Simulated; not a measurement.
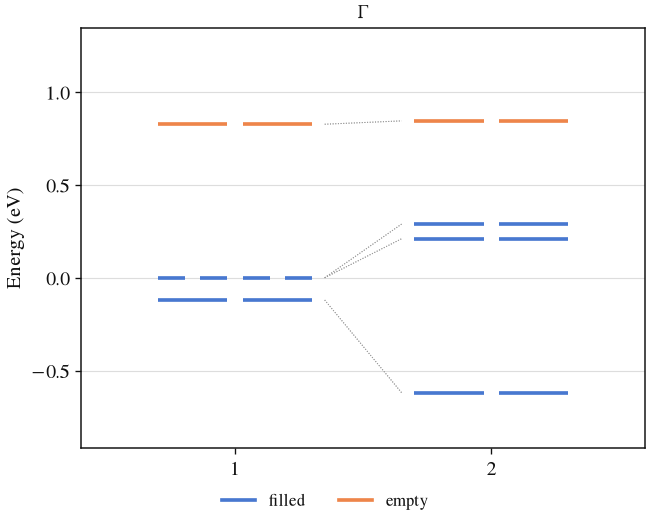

Levels at Γ, each bar one state with spin counted. Zero is the valence top without spin-orbit coupling, and the two sets are aligned on the mean of the six top valence states at Γ.

System: ZnCdTe₂ (ordered alloy on zincblende lattice), space group P-4m2, 4 atoms in the cell, relaxed with r2SCAN; a = 4.464 Å, c = 6.382 Å (tetragonal axes). Run without spin-orbit coupling: PBE, built-in PAW set, 6×6×4 k mesh, 420 eV cutoff, Fermi-Dirac smearing of 0.02 eV. Run with it: PBE, built-in PAW set, 6×6×4 k mesh, 420 eV cutoff, Fermi-Dirac smearing of 0.02 eV. Neither carries moments.

Which column includes spin-orbit coupling?

Column 2: it splits levels that are degenerate in column 1.

How does spin-orbit coupling change the valence top at Γ?

Without it a twofold level lies 0.120 eV above a single one. The coupling mixes them into three pairs, the lower two 0.079 and 0.908 eV under the top one.

What happens to the direct gaps?

The vertical gap goes from 0.83 to 0.56 eV at Γ.

And the smallest gap over all k points computed?

It narrows from 0.83 eV (valence top at Γ, conduction bottom at Γ) to 0.56 eV.

LDA, GGA and most meta-GGA functionals understate gaps. The cell was built by a generator and needn't be a form met in nature.

Cost: of two timed runs behind this (inputs of 4 atoms), the shorter took 17 s of wall time and the longer 47 s, on 2 threads of Arm Neoverse V2. Among them: PBE band structure, 17 s. Launch command: `dft run input.yaml --threads 2 --pin off --max-ram 2211MiB --backend cpu --events-out ev --progress --plain --runs-dir out`. The hosts were shared, so the times are rough. The program was a development build.
